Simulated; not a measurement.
```cif
data_structure
_symmetry_space_group_name_H-M 'P 1'
_symmetry_Int_Tables_number 1
_cell_length_a 3.6516
_cell_length_b 3.6516
_cell_length_c 17.5015
_cell_angle_alpha 90.000
_cell_angle_beta 90.000
_cell_angle_gamma 120.000
_cell_volume 202.10
loop_
_atom_site_label
_atom_site_type_symbol
_atom_site_fract_x
_atom_site_fract_y
_atom_site_fract_z
_atom_site_occupancy
Be1 Be 0.33333 0.66667 0.25786 1
Se1 Se 0.66667 0.33333 0.25712 1
Be2 Be 0.33333 0.66667 0.46465 1
Se2 Se 0.00000 0.00000 0.46542 1
```

Level of theory: DFT PBE+D3(BJ), scalar-relativistic, plane waves, PAW.

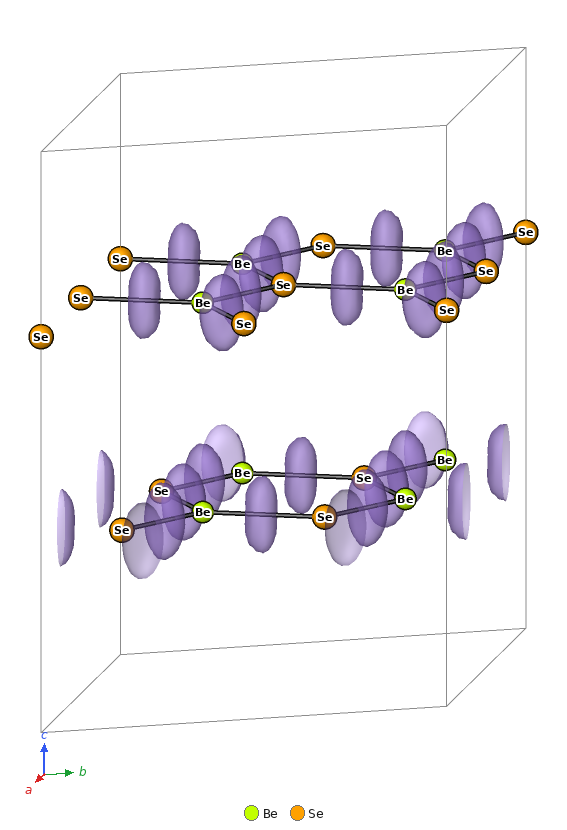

BeSe (slab). Isosurface of the electron localisation function at 0.85 (purple), seen slightly off an axis. Only the valence region is drawn (cores and ρ < 0.01 e/Å³ removed). Sticks mark near contacts.

Core electrons are frozen (PAW), and the valence fields are smoothed inside the atomic spheres.

Where are the electrons localised?

Answer. At this value the surface marks out six regions between bonded Be–Se atoms (shared pairs), counted in one cell of 4 atoms. Counts are for one cell; the picture repeats the cell along the surface.

Values along the shortest contacts:
Be–Se (2.11 Å): the ELF peaks at about 0.90 between the atoms, as expected for a shared but strongly polarised pair.

Metal or insulator at this level of theory?

Answer. It is gapped, with a Kohn–Sham gap of 3.2 eV on the k-point mesh (the band edges may lie off the mesh, which would make the gap smaller).

The PBE+D3(BJ) relaxation behind this (4 atoms in its input) took 50 s of wall time on one thread of Arm Neoverse N1, with a peak memory of 0.38 GiB. Launch command: `dft run input.yaml --threads 1 --pin off --max-ram 3072MiB --backend cpu --events-out ev --progress --plain --runs-dir out`. The host was shared, so the time is rough. The program was a development build.
